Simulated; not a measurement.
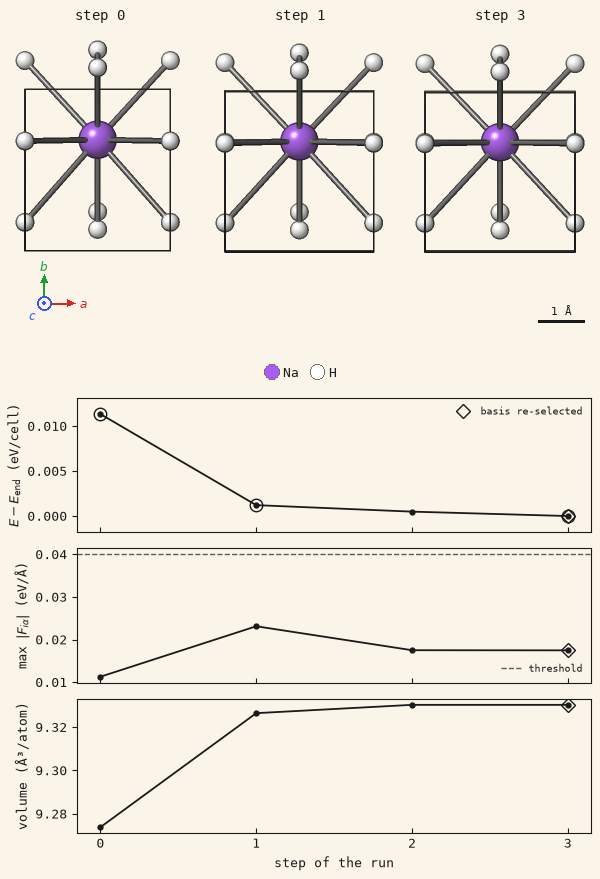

Frames of a relaxation of crystalline NaH₄ (a generated structure, set up in Amm2) (coarse preliminary run), marked on the history of the run. The picture is a ball-and-stick view of the cell of the calculation, seen along the c axis.

The calculation used DFT PBE, scalar-relativistic, plane waves, PAW.

The input:
```yaml
crystal:
  lattice:
    - [3.2136739118, 0.0, 0.0]
    - [0.0, 3.4503683983, 2.0908884407]
    - [0.0, -3.4503683983, 2.0908884407]
  atoms:
    - { symbol: Na, position: [0.5, 0.6878711229, 0.6878711229] }
    - { symbol: H, position: [0.5, 0.2432479725, 0.1335465999] }
    - { symbol: H, position: [0.5, 0.1335465999, 0.2432479725] }
    - { symbol: H, position: [0.0, 0.1771090701, 0.6794576946] }
    - { symbol: H, position: [0.0, 0.6794576946, 0.1771090701] }
basis:
  ecutwfc: 420
kpoints:
  mp_grid: { grid: [6, 6, 6] }
hamiltonian:
  xc: pbe
scf:
  occupations: { method: gaussian, width: 0.1 }
  lower_state_search: "off"
output:
  forces: true
  stress: true
  eigenvalues: true
relax:
  adjacent_minimum: "off"
  f_tol: 0.04
  max_steps: 70
  cell: { stress_tol: 0.4 }
```

Command:
```bash
dft run input.yaml --threads 1 --pin off --max-ram 2048MiB --backend cpu --events-out ev --progress --plain --runs-dir out
```

What happens along the run?

The largest moves relative to the cell, 0.008 Å, are those of H4 and H5. H5 goes along [0 3 2]. By element the largest moves are H 0.008 Å, Na 0.005 Å. The drawn cell changes as follows: a 3.214 → 3.318 Å (+3.2 %), b = c 4.034 → 3.998 Å (−0.9 %), α 117.6° → 118.4°; the volume changes by +0.6 %. Near-neighbour distances that change, for instance: Na1–Na1 3.214 → 3.318 Å, Na1–H2 2.127 → 2.083 Å, Na1–H4 2.558 → 2.581 Å, Na1–H4 (another image) 2.601 → 2.615 Å. The space group, which depends on the tolerance, stays Amm2 (No. 38). The energy falls by 11.3 meV per cell of the calculation in 2 accepted moves (3 points after the start). Largest force component: 0.011 eV/Å at the start, 0.017 eV/Å at the end. Pressure: −0.07 GPa at the start and 0.03 GPa at the end. At 1 point the geometry stayed and the basis and grid were re-selected for the new cell (energy shift of 0.5 meV per cell of the calculation at most each time). Cost: 11 s on 1 thread of Arm Neoverse V1 (shared host), peak memory 0.31 GiB. Energy changes below include the shifts from bases selected anew. From step 0 to 1: volume +0.6 %, energy −10.1 meV per cell of the calculation. From step 1 to 3: energy −1.2 meV per cell of the calculation.

```
step  E − E(0), meV/atom  largest force component, eV/Å  pressure, GPa  volume, Å³/atom                      note
   0                0.00                         0.0113          -0.07            9.274                          
   1               -2.03                         0.0231          -0.06            9.326                          
   2               -2.17                         0.0175           0.02            9.330                          
   3               -2.27                         0.0175           0.03            9.330  same geometry, new basis
```
